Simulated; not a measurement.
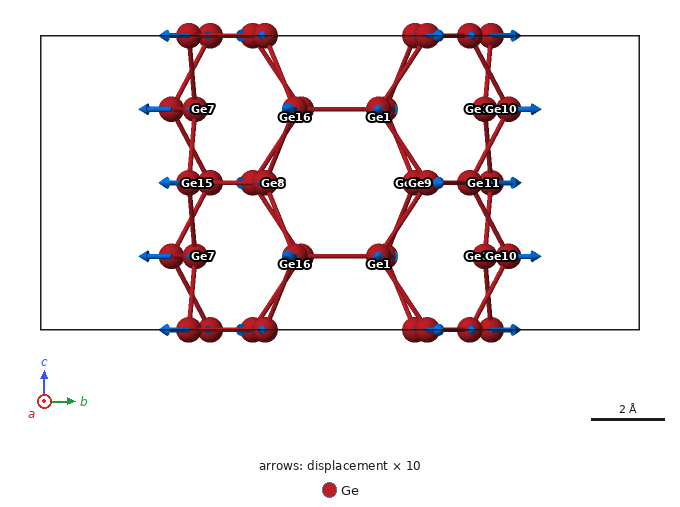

This is a relaxation of a wire of composition Ge. The starting structure is drawn; blue arrows show the displacements (the part carried along by the change of the cell is left out), magnified 10 times.

Style: ball-and-stick. Shown: the 2 repeat of the cell, with the vacuum cut short, along the a axis.

Case: (4,4) tube.

Theory: DFT PBE, scalar-relativistic, plane waves, PAW. (plane-wave cutoff 420 eV; k-point mesh 1 × 1 × 19; occupations gaussian; smearing width 0.05 eV; no spin polarisation; cell relaxed at fixed a, b, alpha, beta, gamma; force threshold 0.02 eV/Å; at most 45 steps)

**Describe the change and its energy.**

The largest moves relative to the centre of the atoms, 0.096 Å, are those of Ge atoms. Along the periodic axis the drawn cell goes c 8.088 → 8.057 Å (−0.4 %). Some distances before and after: Ge–Ge 2.399 → 2.441 Å, Ge–Ge 2.428 → 2.454 Å. Among the angles between lasting bonds that change: Ge–Ge–Ge 112.8° → 110.4°. Over 2 accepted moves (3 points after the start) the energy falls by 0.126 eV per cell of the calculation. The largest force component goes from 0.37 to 0.012 eV/Å. At 1 point the geometry stayed and the basis and grid were re-selected for the new cell (energy shift of 0.2 meV per cell of the calculation at most each time).

Timing: the PBE cell relaxation behind this (16 atoms in its input) took 2.5 min of wall time on 4 threads of Intel Xeon Platinum 8375C (Ice Lake), with a peak memory of 4.4 GiB. The command was `dft run input.yaml --threads 4 --pin off --max-ram 11264MiB --backend cpu --events-out ev --progress --plain --runs-dir out`. The host was shared, so the time is rough. The program was a development build.
